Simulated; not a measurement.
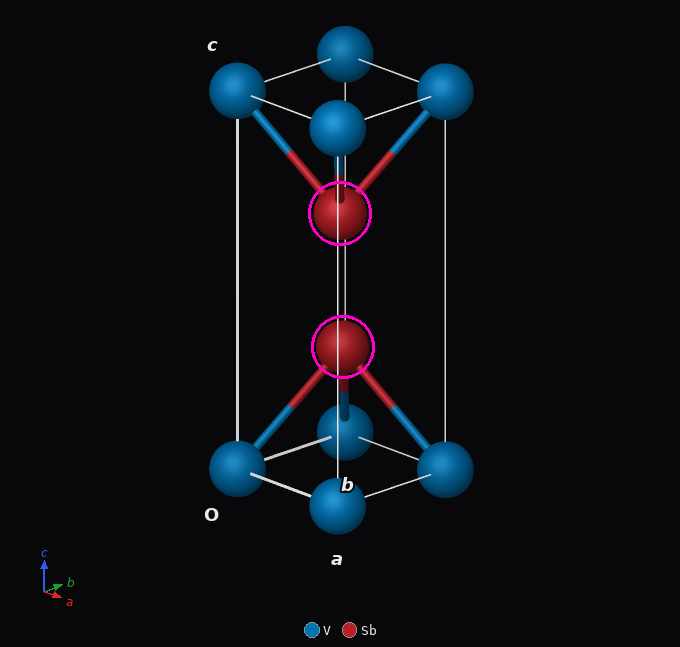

For VSb2, the geometry relaxed with the program, DFT PBEsol, scalar-relativistic, plane waves, PAW; the starting structure was generated, so it need not be a known form of this composition: one unit cell; the ringed atoms, with their copies on corners, edges and faces, form one crystallographic orbit. Geometry calculated from the standardised cell; symmetry tolerance 0.002 Å.

a = 3.394 Å, b = 3.394 Å, c = 6.305 Å, α = 90.00°, β = 90.00°, γ = 120.00°; space group P-3m1, No. 164.

> Which Wyckoff position do the ringed atoms fill?

Sb on 2d, site symmetry 3m.: 12 operations a cell over 6 that keep the site give 2 atoms, with 1 free parameter.

> One of them lies at (1/3, 2/3, 0.290). List the coordinates of all.

(1/3, 2/3, 0.290); (2/3, 1/3, 0.710).

The PBEsol cell relaxation behind this (3 atoms in its input) took 67 s of wall time on 4 threads (processor not recorded). The program was a development build.
